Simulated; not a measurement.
The calculation's input:

```
crystal:
  lattice:
    - [6.3, 0.0, 0.0]
    - [0.0, 6.3, 0.0]
    - [0.0, 0.0, 15.725]
  atoms:
    - { symbol: Mo, position: [0.25, 0.25, 0.063593] }
    - { symbol: Mo, position: [0.75, 0.25, 0.063593] }
    - { symbol: Mo, position: [0.25, 0.75, 0.063593] }
    - { symbol: Mo, position: [0.75, 0.75, 0.063593] }
    - { symbol: Mo, position: [0.0, 0.0, 0.163752] }
    - { symbol: Mo, position: [0.5, 0.0, 0.163752] }
    - { symbol: Mo, position: [0.0, 0.5, 0.163752] }
    - { symbol: Mo, position: [0.5, 0.5, 0.163752] }
    - { symbol: Mo, position: [0.25, 0.25, 0.263911] }
    - { symbol: Mo, position: [0.75, 0.25, 0.263911] }
    - { symbol: Mo, position: [0.25, 0.75, 0.263911] }
    - { symbol: Mo, position: [0.75, 0.75, 0.263911] }
    - { symbol: Mo, position: [0.0, 0.0, 0.36407] }
    - { symbol: Mo, position: [0.5, 0.0, 0.36407] }
    - { symbol: Mo, position: [0.0, 0.5, 0.36407] }
    - { symbol: Mo, position: [0.5, 0.5, 0.36407] }
    - { symbol: P, position: [0.7586293, 0.7214333, 0.4721781] }
basis:
  ecutwfc: 420.0
kpoints:
  mp_grid: { grid: [3, 3, 1] }
hamiltonian:
  xc: pbe
scf:
  occupations: { method: gaussian, width: 0.15 }
  lower_state_search: "off"
relax:
  f_tol: 0.03
  max_steps: 60
  adjacent_minimum: "off"
  constraints: [{ sites: [0, 1, 2, 3] }]
output:
  write_density: true
  write_potential: true
  elf: true
  volumetric_format: npy
```

Run with:

```sh
dft run input.yaml --threads 4 --pin off --max-ram 10240MiB --backend cpu --events-out ev --progress --plain --runs-dir out
```

The fields are those of the run's last geometry, not of the input's.

Computed without spin polarisation.

Method: DFT PBE, scalar-relativistic, plane waves, PAW.

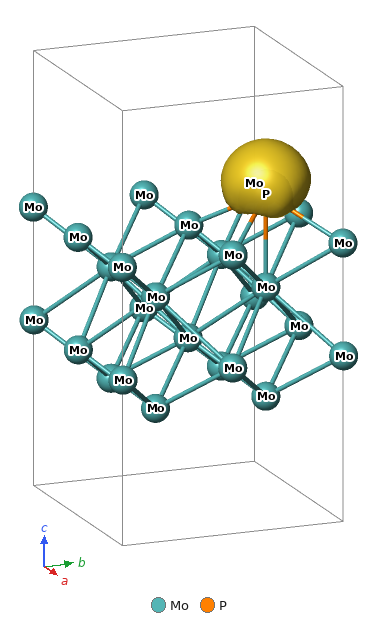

Mo16P (slab). Isosurface of the ELF at 0.75 (yellow), seen slightly off an axis. Only the valence region is drawn (cores and ρ < 0.01 e/Å³ removed). Sticks mark near contacts.

Where are the electrons localised?

The ELF exceeds this value in one lobe on P, pointing away from the bonds (lone pairs), counted in one cell of 17 atoms. Counts are for one cell; the picture repeats the cell along the surface.

Values along some short contacts:
Mo–P (2.48 Å): the ELF peaks at about 0.75 in the valence shell of P, 0.8 Å from its nucleus, and is about 0.35 at the midpoint. Mo–Mo (2.60 Å): the ELF is about 0.35 at the midpoint.

The PBE relaxation behind this (17 atoms in its input) took 92 s (wall time) on 4 threads of Intel Xeon Platinum 8488C (Sapphire Rapids), with a peak memory of 2.1 GiB. The host was shared with other jobs. The program was a development build.
